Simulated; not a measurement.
**Ni: density, localisation and related maps**

Input

```
crystal:
  lattice:
    - [0.0, 2.5501173767, 2.5501173767]
    - [2.5501173767, 0.0, 2.5501173767]
    - [2.5501173767, 2.5501173767, 0.0]
  atoms:
    - { symbol: Ni, position: [0.125, 0.125, 0.125], spin: 0.839 }
    - { symbol: Ni, position: [0.875, 0.875, 0.875], spin: 0.839 }
hamiltonian:
  xc: hse06
  pseudopotentials:
    kind: paw
    paw:
      Ni: "pseudopotentials/Ni.paw"
basis:
  ecutwfc: 420
  fft_grid_basis: typed
kpoints:
  mp_grid: { grid: [6, 6, 6], shift: [0, 0, 0] }
magnetization:
  spin_polarized: true
scf:
  occupations: { method: fermi_dirac, width: 0.1 }
output:
  write_density: true
  write_potential: true
  elf: true
  volumetric_format: npy
```

Run with:

```sh
dft run input.yaml --threads 4 --pin off --max-ram 8192MiB --backend cpu --events-out ev --progress --plain --runs-dir out
```

Below, planes, directions and counts refer to the conventional cell (a = 5.10 Å, b = 5.10 Å, c = 5.10 Å, α = 90.00°, β = 90.00°, γ = 90.00°).

Space group Fd-3m; set up as Ni, diamond; a generated structure, not necessarily the stable one; spin-polarised.

Level of theory: DFT, HSE06, plane waves (420 eV) with PAW, scalar-relativistic.

Core electrons are frozen (PAW), and the valence fields are smoothed inside the atomic spheres.

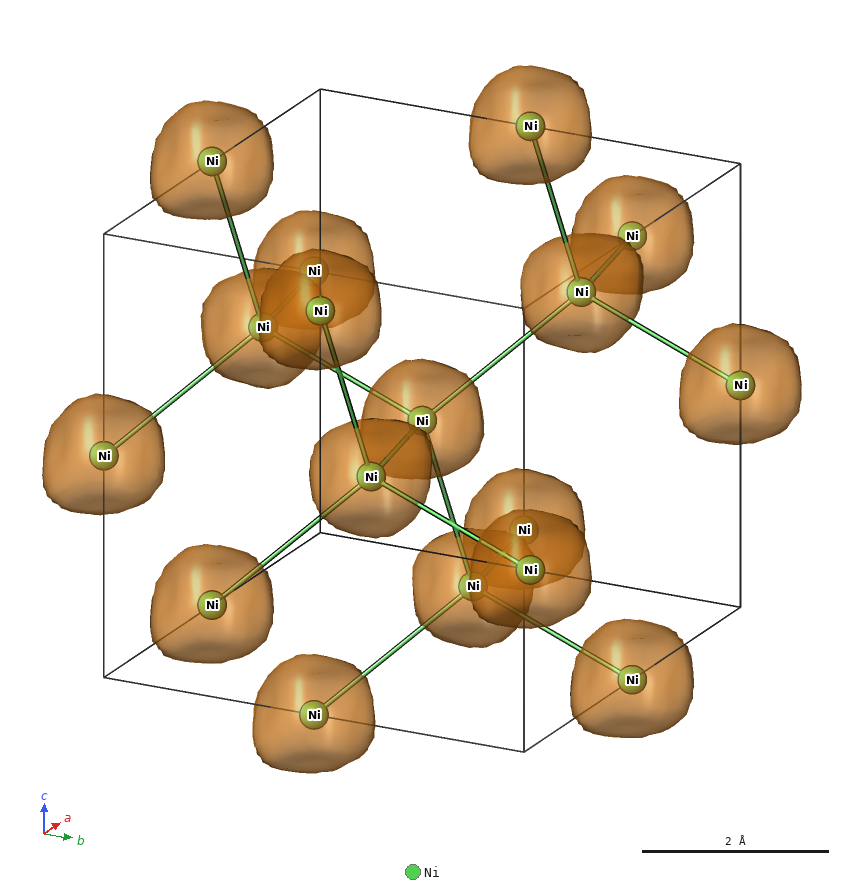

Figure 1. Isosurfaces of the spin density at +0.2 (orange) and −0.2 e/Å³ (purple), seen at an oblique angle. Sticks mark near contacts.

Question: Which atoms carry the moments, and with what signs?

Answer: The largest spin moments sit on Ni: +1.0 μB (×8) in one cell of 8 atoms: parallel moments (a ferromagnetic arrangement) in this solution. The cell of the calculation (2 atoms) carries 1.9 μB of net spin moment. Only one sign reaches the isovalue.

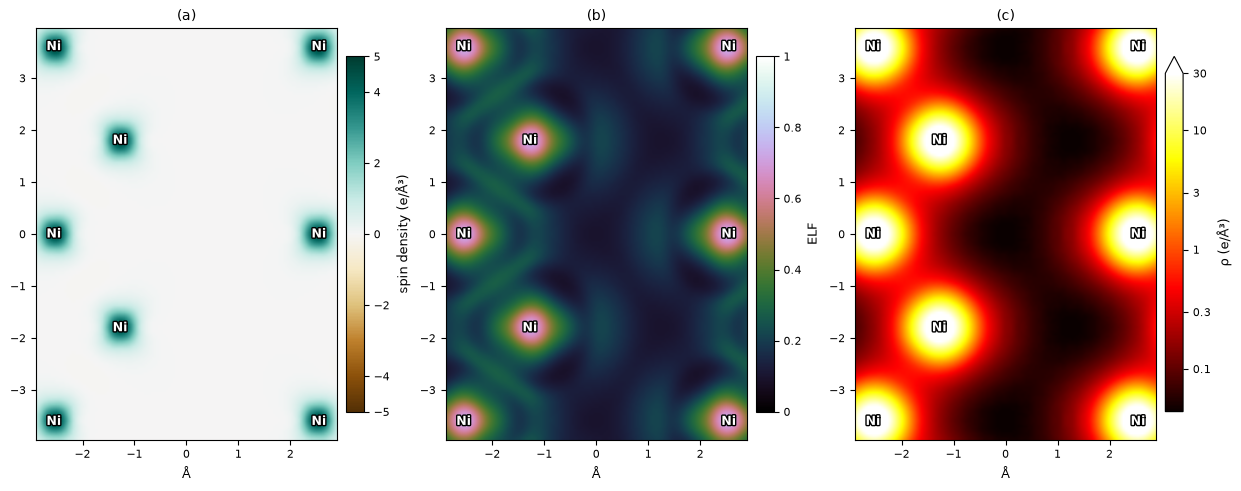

Figure 2. (a) magnetisation density (up minus down); (b) ELF; (c) valence electron density on the (110) plane of the conventional cell.

Question: What do the fields say about this system?

Answer: The plane passes through Ni nuclei. Ni–Ni (2.21 Å): ρ at the midpoint is about 0.53 e/Å³; the ELF is about 0.30 at the midpoint (no localised pair shows between them). Between the atoms the lowest density in this plane is 0.04 e/Å³. The features right at Ni lie inside the PAW spheres, where the map follows smoothed inner orbitals and isn't to be read closely.

Question: Metal or insulator at this level of theory?

Answer: It is gapless in this calculation (a metal or semimetal).

Timing: the run behind this (2 atoms in its input) needed 12 s on 4 threads of Arm Neoverse V1, with a peak memory of 0.94 GiB. The host was shared, and the program was a development build.
